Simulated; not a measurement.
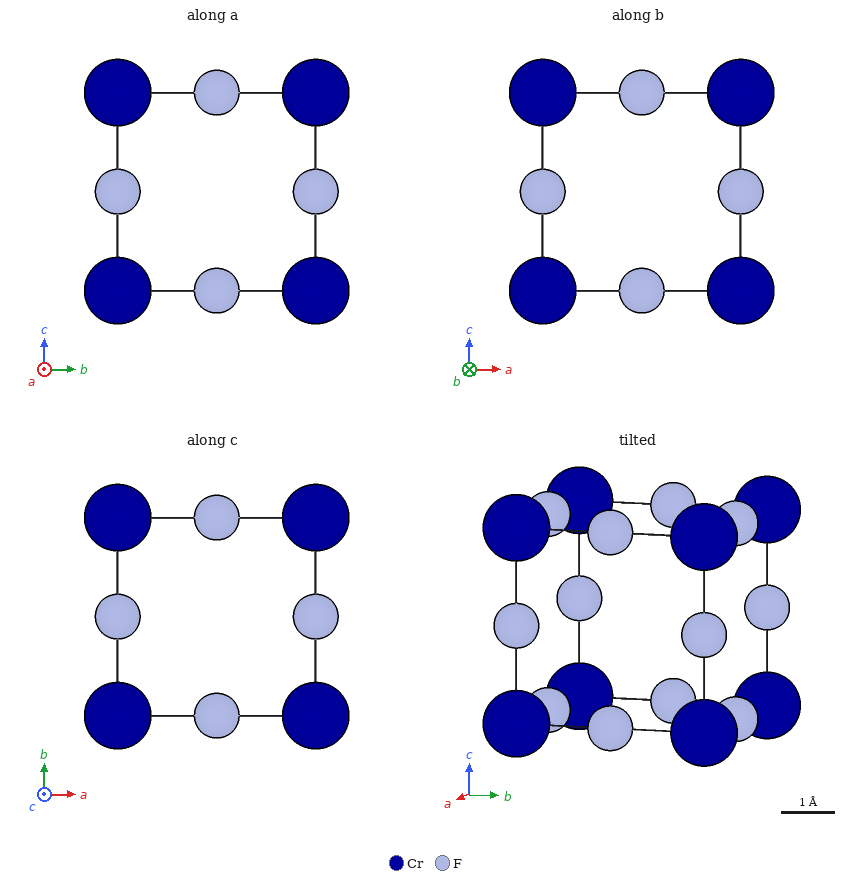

Drawn in the spheres-only manner and seen along the a axis, along the b axis, along the c axis and slightly off an axis. The conventional unit cell is outlined; an atom on or near a face, edge or corner is repeated at each equivalent position.

Lattice parameters: a = 3.8004 Å, b = 3.8004 Å, c = 3.8004 Å, α = 90.000°, β = 90.000°, γ = 90.000°.

Set out the cell and atoms as a CIF with its space group and independent sites.

Answer.
```cif
data_structure
_symmetry_space_group_name_H-M 'P m -3 m'
_symmetry_Int_Tables_number 221
_cell_length_a 3.8004
_cell_length_b 3.8004
_cell_length_c 3.8004
_cell_angle_alpha 90.000
_cell_angle_beta 90.000
_cell_angle_gamma 90.000
_cell_volume 54.89
loop_
_atom_site_label
_atom_site_type_symbol
_atom_site_symmetry_multiplicity
_atom_site_Wyckoff_symbol
_atom_site_fract_x
_atom_site_fract_y
_atom_site_fract_z
_atom_site_occupancy
Cr1 Cr 1 a 0.0000 0.0000 0.0000 1
F1 F 3 d 0.5000 0.0000 0.0000 1
```

Shown is a generated cell, made by putting these elements into a known structure type (the compound may or may not exist in this form), as it stood before any relaxation. It went into a calculation with the program.

Timing: the run behind this (4 atoms in its input) took 38 s of wall time on one thread (processor not recorded). The program was a development build.
